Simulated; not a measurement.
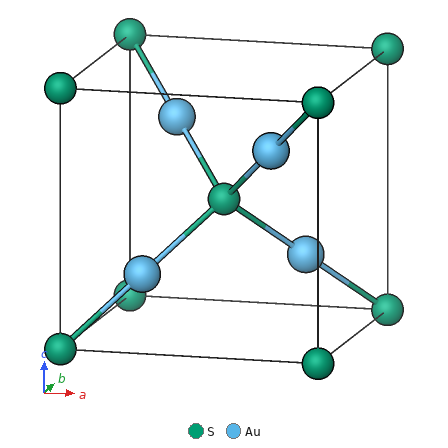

System: Au₂S, space group Pn-3m (No. 224) (cell built by us, not taken from a database). The picture shows the conventional cell.

Structure:
```
CELL_PARAMETERS angstrom
5.32797 0.00000 0.00000
0.00000 5.32797 0.00000
0.00000 0.00000 5.32797
ATOMIC_POSITIONS crystal
S 0.00000 0.00000 0.00000
S 0.50000 0.50000 0.50000
Au 0.25000 0.25000 0.25000
Au 0.25000 0.75000 0.75000
Au 0.75000 0.75000 0.25000
Au 0.75000 0.25000 0.75000
```

How it was computed, with an electronic-structure code: infrared-active and silent optical phonons at the zone centre of an insulator with atoms at rest in the given cell, intensity summed over the level, zero macroscopic field, imaginary frequencies are negative; PAW. Level: PBE, no spin polarisation.

- wave cutoff: 420 eV
- k mesh: 6×6×6
- occupations: fixed
- pressure: 0 GPa

What does the calculation give for the infrared spectrum of the zone-centre phonons?

The strongest infrared line is at 92.3 cm⁻¹, followed by 381.9 (20 % of it).

| frequency (cm⁻¹) | degeneracy | infrared ((D/Å)²/amu) |
| --- | --- | --- |
| 30.0 | 3 | 0 |
| 69.1 | 2 | 0 |
| 92.3 | 3 | 0.333 |
| 156.3 | 1 | 0 |
| 355.9 | 3 | 0 |
| 381.9 | 3 | 0.067 |

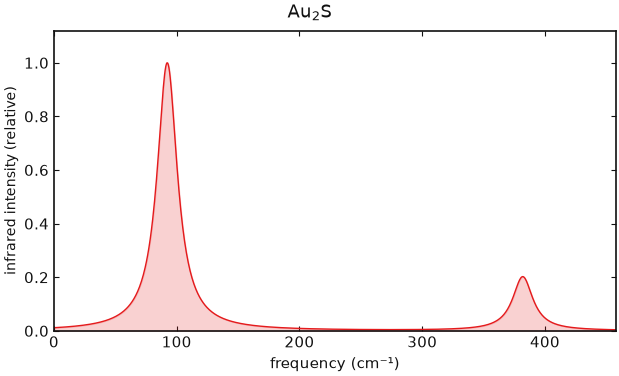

Lines are broadened by Lorentzians of 20 cm⁻¹ full width; the spectrum is scaled to its strongest line. These are zero-field (TO) frequencies; inactive modes don't show.

Note: response not fully shown to be converged on the k mesh.

Timing: the PBE phonon run behind this needed 4.9 min (wall time) on one thread of Intel Xeon at 2.7 GHz, with a peak memory of 2 GiB. Command: `dft run input.yaml --threads 1 --pin off --max-ram 2560MiB --backend cpu --events-out ev --progress --plain --runs-dir out`. The host was shared with other jobs. The program was a development build.
